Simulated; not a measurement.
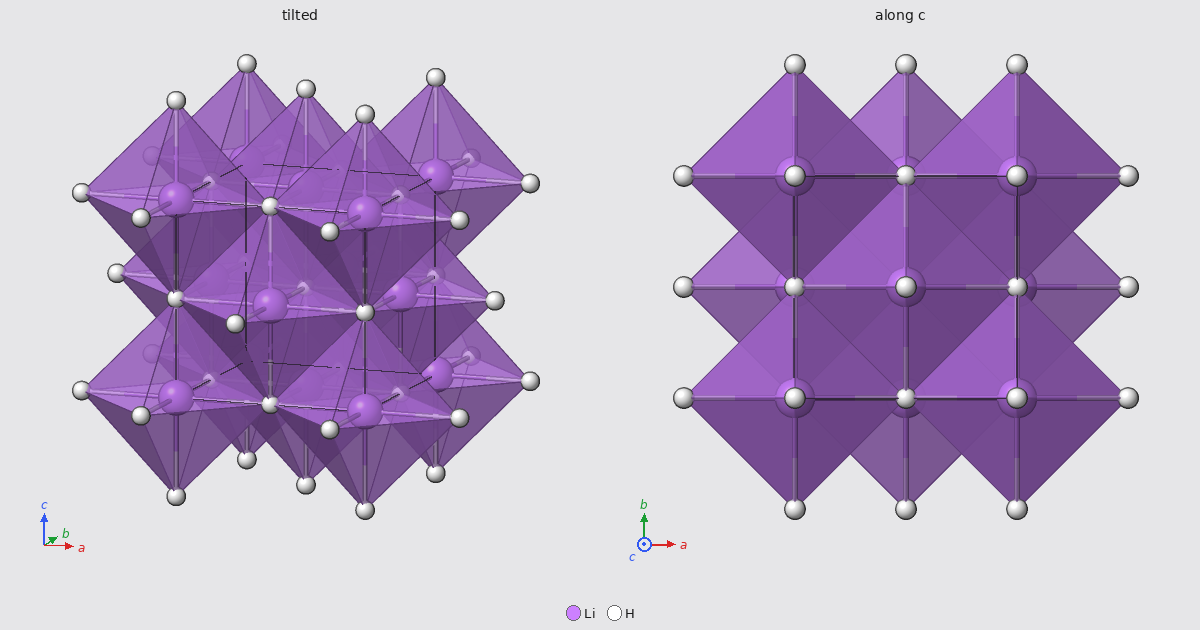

Polyhedral model, viewed slightly off an axis and along the c axis. One conventional unit cell is outlined, and atoms on its boundary appear in each equivalent place. Some neighbours outside the box are added.

LiH, rock salt (NaCl type), space group Fm-3m (No. 225), a = 3.926 Å, b = 3.926 Å, c = 3.926 Å, α = 90.00°, β = 90.00°, γ = 90.00°. Its origin is a structure type filled with these elements by a generator (whether the compound takes this form wasn't checked). The cell was then strained or its atoms displaced on purpose. It was the input of a calculation with the program.

This one geometry was computed with an electronic-structure code (DFT, plane waves, PAW) at three levels of theory: HSE06, r2SCAN and PBE. It was relaxed with r2SCAN and then strained.

> How does the band gap change with the level of theory?

PBE: a gap of 2.94 eV, direct; r2SCAN: a gap of 3.59 eV, direct; HSE06: a gap of 3.93 eV, direct.

> Collect the results in a table.

| level | cutoff (eV) | k-mesh of the run's cell | gap (eV) | pressure (GPa) |
| --- | --- | --- | --- | --- |
| HSE06 | 420 | 8×8×8 | 3.93 | 1.9 |
| r2SCAN | 500 | 10×10×10 | 3.59 | 2.4 |
| PBE | 420 | 10×10×10 | 2.94 | 2.5 |

Gaps are taken on the k-mesh, the band path or extra points of each run.

Wall times with 2 atoms in the input: PBE single point, 0.34 s; r2SCAN single point, 0.61 s; HSE06 single point, 8 s. They ran on 4 threads of Arm Neoverse V1. Launch command: `dft run input.yaml --threads 4 --pin off --max-ram 4608MiB --backend cpu --events-out ev --progress --plain --runs-dir out`. Each time covers all that its run computed. The hosts were shared with other jobs. The program was a development build.
